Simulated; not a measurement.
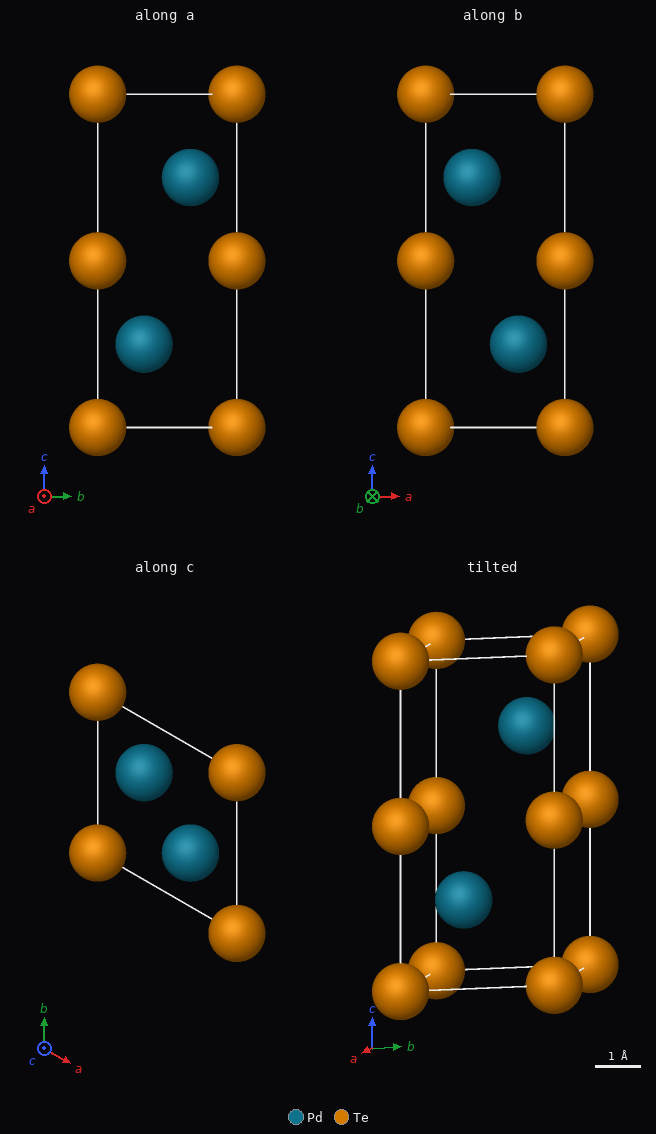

Drawn in the spheres-only manner and seen along the a axis, along the b axis, along the c axis and slightly off an axis. The edges of the conventional unit cell are marked.

Lattice parameters: a = 3.646 Å, b = 3.646 Å, c = 7.560 Å, α = 90.00°, β = 90.00°, γ = 120.00°.

Question: Express the structure as a table of Wyckoff sites.

Answer: Space group P6_3/mmc (No. 194).
```json
{"atom": "Pd", "site": "2d", "x": "0.3333", "y": "0.6667", "z": "0.7500"}
{"atom": "Te", "site": "2a", "x": "0.0000", "y": "0.0000", "z": "0.0000"}
```

Starting structure: a structure type filled with these elements by a generator (whether the compound takes this form wasn't checked). Earlier steps of the study may have refined or changed the cell and positions. A calculation with the program used it as input.

The PBE single point behind this (4 atoms in its input) took 74 s on one thread of Arm Neoverse V1, with a peak memory of 0.91 GiB. The host was shared, and the program was a development build.
